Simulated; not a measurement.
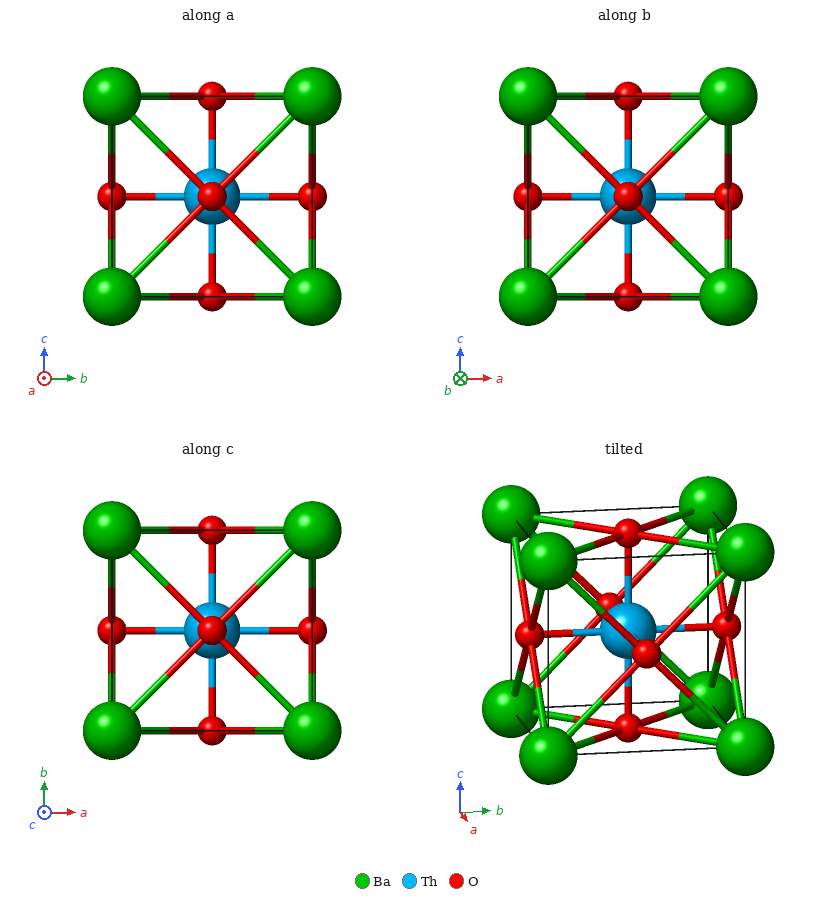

A ball-and-stick rendering, viewed along the a axis, along the b axis, along the c axis and slightly off an axis. The box is the conventional unit cell; atoms on or close to its faces, edges and corners are drawn wherever they repeat.

Lattice parameters: a = 4.543 Å, b = 4.543 Å, c = 4.543 Å, α = 90.00°, β = 90.00°, γ = 90.00°. Put a along x and b in the xy plane.

### From the views, write a POSCAR file.

```
Ba Th O
1.0
     4.543    0.000    0.000
     0.000    4.543    0.000
     0.000    0.000    4.543
Ba Th O
1 1 3
Direct
  0.0000 0.0000 0.0000
  0.5000 0.5000 0.5000
  0.0000 0.5000 0.5000
  0.5000 0.5000 0.0000
  0.5000 0.0000 0.5000
```

It derives from a structure type known for this compound. The cell was then set to another volume. It went into a calculation with the program.

The PBEsol single point behind this (5 atoms in its input) took 0.61 s of wall time on 8 threads of Arm Neoverse V2. The host was shared with other jobs. The program was a development build.
